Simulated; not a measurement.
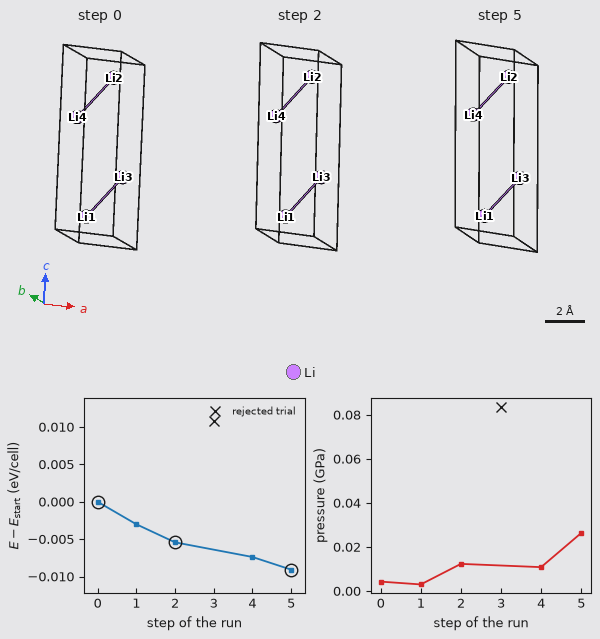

Frames of a relaxation of a crystal of Li (a generated structure, set up in P-1), marked on the history of the run. The picture is a ball-and-stick view of the cell of the calculation, seen slightly off an axis.

Theory: DFT PBE, scalar-relativistic, plane waves, PAW. (plane-wave cutoff 420 eV; k-point mesh 18 × 18 × 6; occupations gaussian; smearing width 0.1 eV; no spin polarisation; cell and atoms relaxed; force threshold 0.01 eV/Å; at most 80 steps)

### Describe the path.

The run was cut off at its time limit before it had confirmed the relaxation, so the last structure need not be the relaxed one. Over 4 accepted moves (5 points after the start) the energy falls by 9.1 meV per cell of the calculation. Largest force component: 0.0033 eV/Å at the start, 0.0097 eV/Å at the end. The pressure goes from 0.00 to 0.03 GPa. The line search rejected the trial step at point 3 of the run, counted from 0. The largest moves relative to the cell, 0.070 Å, are those of Li1 and Li2. Li2 goes along [1 −1 0]. Cell: a 3.003 → 3.050 Å (+1.6 %), b 3.069 → 3.037 Å (−1.0 %), c 10.112 → 10.097 Å (−0.1 %), α 96.1° → 91.1°, β 92.7° → 97.4°, γ 118.7° → 119.1°. Volume −0.2 %. Among the contacts that change: Li1–Li2 3.306 → 3.076 Å, Li1–Li3 3.205 → 3.077 Å, Li3–Li4 3.178 → 3.092 Å, Li1–Li2 (another image) 2.968 → 3.045 Å. The space group stays P-1 (No. 2). From step 0 to 2: Li atoms move most (0.05 Å), energy −5.4 meV per cell of the calculation. From step 2 to 5: Li atoms move most (0.03 Å), volume −0.1 %, energy −3.6 meV per cell of the calculation.

```tsv
step	E − E(0), meV/atom	largest force component, eV/Å	pressure, GPa	volume, Å³/atom	note
0	0.00	0.0033	0.00	20.200	
1	-0.75	0.0031	0.00	20.200	
2	-1.36	0.0302	0.01	20.187	
3	2.68	0.1423	0.08	20.161	rejected
4	-1.85	0.0056	0.01	20.184	
5	-2.27	0.0097	0.03	20.165
```

Cost: the PBE cell relaxation behind this (4 atoms in its input) was stopped at its time limit after 10 min of wall time on one thread of Arm Neoverse N1, with a peak memory of 1 GiB. The command was `dft run input.yaml --threads 1 --pin off --max-ram 2560MiB --backend cpu --events-out ev --progress --plain --runs-dir out`. The host was shared, and the program was a development build.
